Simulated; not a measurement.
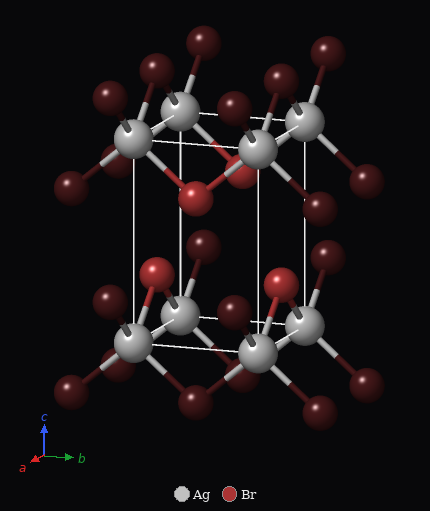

Ball-and-stick drawing of the structure, looking slightly off an axis. Thin lines show the conventional unit cell, with boundary atoms drawn in all their periodic places. Atoms just outside the outline that bond to atoms inside are added, in fainter colours. Cell: a = 3.98 Å, b = 3.98 Å, c = 6.26 Å, α = 90.00°, β = 90.00°, γ = 90.00°.

The starting point was a structure type filled with these elements by a generator (whether the compound takes this form wasn't checked). Earlier steps of the study may have refined or changed the cell and positions. A calculation with the program used it as input.

Q: Describe the arrangement of the atoms.

A: Formula: AgBr2. The atoms follow space group P-4m2 (No. 115); the Bravais lattice is primitive tetragonal. Counting shared atoms by their share gives 1 Ag, 2 Br, or 3 atoms. Ag bonds to four Br in a distorted tetrahedral arrangement at about 2.6 Å. Each Br has two Ag in a bent arrangement at about 2.6 Å. The contacts within bonding distance build AgBr2 layers parallel to (001).

All computed values are from DFT PBE, scalar-relativistic, plane waves, PAW. Settings: a kinetic-energy cutoff of 420 eV, a 12×12×8 k-point grid, Gaussian smearing of 0.1 eV, no spin polarisation.

Q: Is it conducting or gapped at this level?

A: No gap: in this calculation bands cross the Fermi level.

Q: How are the electrons shared out in a Bader analysis?

A: Ag +0.54 e; Br -0.27 e.

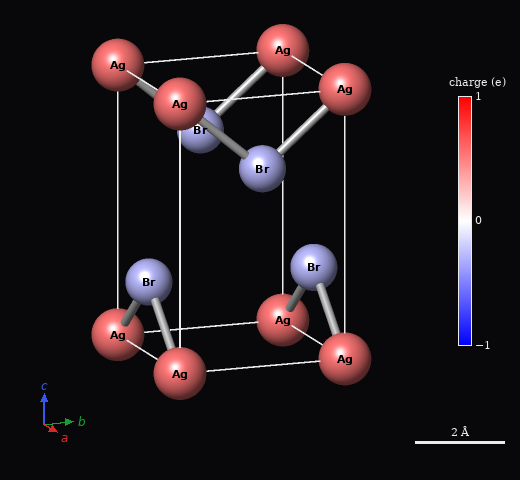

The atoms coloured by those charges. The run's cell of 3 atoms is drawn.

Q: Do the forces and the stress vanish for this geometry?

A: Yes. All forces vanish to within 0.01 eV/Å. The pressure is 0.0 GPa, close to zero.

The PBE single point behind this (3 atoms in its input) took 1.7 min of wall time on one thread of Arm Neoverse V2, with a peak memory of 0.59 GiB. The command was `dft run input.yaml --threads 1 --pin off --max-ram 2048MiB --backend cpu --events-out ev --progress --plain --runs-dir out`. The host was shared, so the time is rough. The program was a development build.
